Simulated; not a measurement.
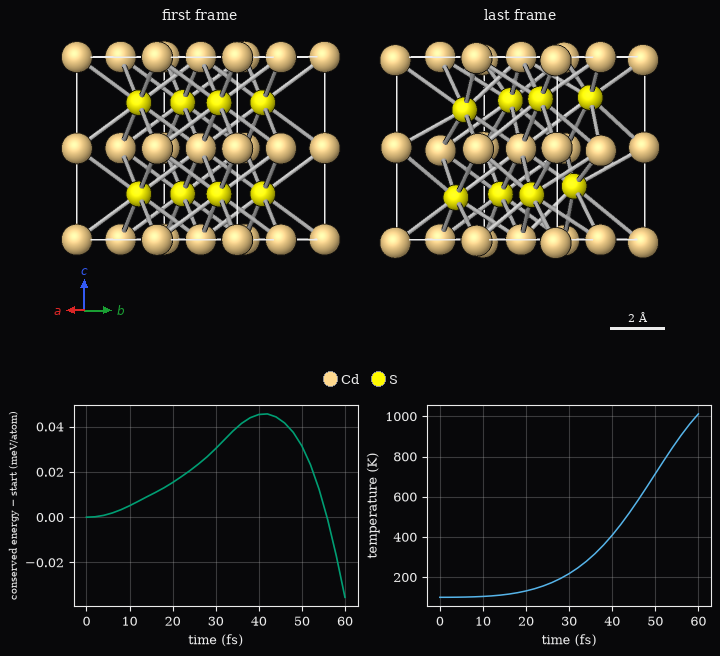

A Born-Oppenheimer molecular dynamics run of a 16-atom cell of CdS (built on the CsCl type), 60 fs long. The picture is a ball-and-stick view of the simulation cell, seen from a free direction. Bonds to atoms that aren't drawn are left out.

All numbers below come from DFT, PBEsol, plane waves, PAW. Settings: plane-wave cutoff 420 eV; k-point mesh 2 × 2 × 2; Fermi-Dirac smearing 0.02 eV; Nosé-Hoover thermostat (NVT); set temperature 100 K; time step 2 fs.

Q: How well is the energy conserved, and can the run be trusted?

A: The conserved quantity stays between −0.035 and 0.046 meV per atom of its start. A straight-line fit has a slope that amounts to +0.014 meV per atom over 60 fs (under 0.1 % of the mean kinetic energy), and the ripple about it is under 0.1 % of the kinetic energy's fluctuation. With a drift under 2 % and a ripple under 7 %, the integration is accurate. Over the second half the temperature averages 579 K (spread ±259 K). That is above the set 100 K, because the structure releases potential energy faster than the thermostat removes it. The potential energy still changes at the end, so equilibrium isn't shown. The potential energy in the second half lies on average 66.0 meV per atom below the first frame.

The PBEsol dynamics run behind this (16 atoms in its input) took 2.5 min on 4 threads of Intel Xeon at 2.5 GHz (Skylake/Cascade Lake), with a peak memory of 1.3 GiB. Launch command: `dft run input.yaml --threads 4 --pin off --max-ram 3686MiB --backend cpu --events-out ev --progress --plain --runs-dir out`. The host was shared, and the program was a development build.
